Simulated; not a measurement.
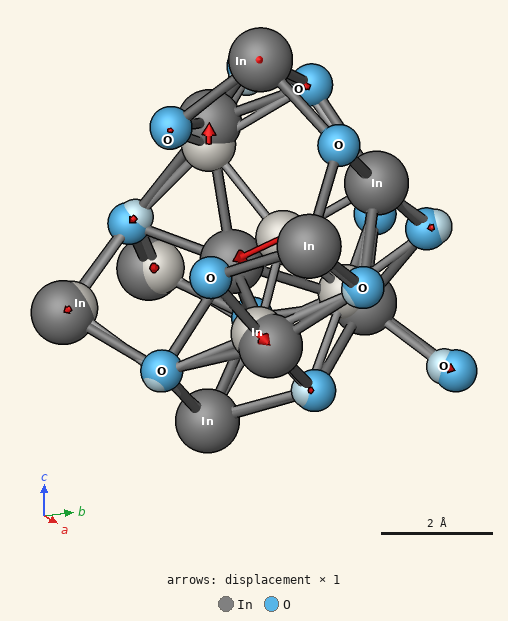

A relaxation of a defect cell of composition In33O47. The starting structure is drawn faded, the final one solid; red arrows show the displacements, at their true length.

The picture is a ball-and-stick view of the atoms within 4.2 Å of the atom that moves most (axes of the cell of the calculation (origin shifted)), seen slightly off an axis.

Computed with DFT, PBEsol, PAW, plane waves. Settings: plane-wave cutoff 420 eV; k-point mesh 1 × 1 × 1; mesh shifted by (0.25, 0.25, 0.25); collinear spin; atoms relaxed in a fixed cell; force threshold 0.03 eV/Å; at most 80 steps.

Question: What happened in the run?

Answer: The energy falls by 8.795 eV per cell of the calculation in 14 geometry steps. The largest force component goes from 7.5 to 0.025 eV/Å. The atom that moves furthest is an In atom (1.20 Å roughly along [−1 −1 −1]). By element the largest moves are In 1.20 Å, O 0.33 Å. The cell doesn't change. Among the contacts that change: In–In 2.219 → 3.489 Å, In–O 3.322 → 2.257 Å, In–O 3.000 → 2.117 Å, In–O 3.333 → 2.521 Å. Among the angles between lasting bonds that change: O–In–O 166.8° → 139.7°, O–In–O 109.4° → 133.2°, O–In–O 98.5° → 114.5°.

The PBEsol relaxation behind this (80 atoms in its input) took 26 s of wall time on one NVIDIA GB300 GPU, with 8 threads of Arm Neoverse V2. The command was `dft run in.yaml --threads 8 --pin off --max-ram 118750MiB --runs-dir r --events-out ev --progress --plain --backend cuda --devices 0,`. The host was shared, so the time is rough. The program was a development build.
